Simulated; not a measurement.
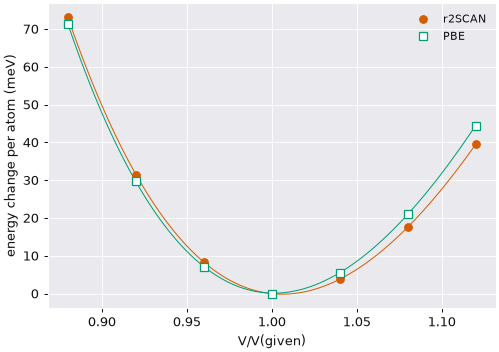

Plotted: energy change per atom against V/V(given), with one curve for each functional, for Si (space group Fm-3m).

Computed with an electronic-structure code: plane-wave DFT, scalar-relativistic PAW made under PBE with cores redone for the functional, no dispersion; the given relaxed cell is scaled uniformly, energy at zero smearing counts from the unscaled cell, pressure at the given Fermi-Dirac smearing is positive in compression. All runs: no spin polarisation.

- smearing width: 0.1 eV
- k mesh: 16×16×16

Settings that differ: r2SCAN: wave cutoff 500 eV; PBE: wave cutoff 420 eV; V(given) differs: r2SCAN 13.73 Å³/atom, PBE 14.44 Å³/atom.

Cost: 14 timed runs behind this took 1.1 to 3.9 s of wall time each (median 2.3 s), on one thread of Intel Xeon Platinum 8259CL (Skylake/Cascade Lake). The hosts were shared, so the times are rough. The program was a development build.
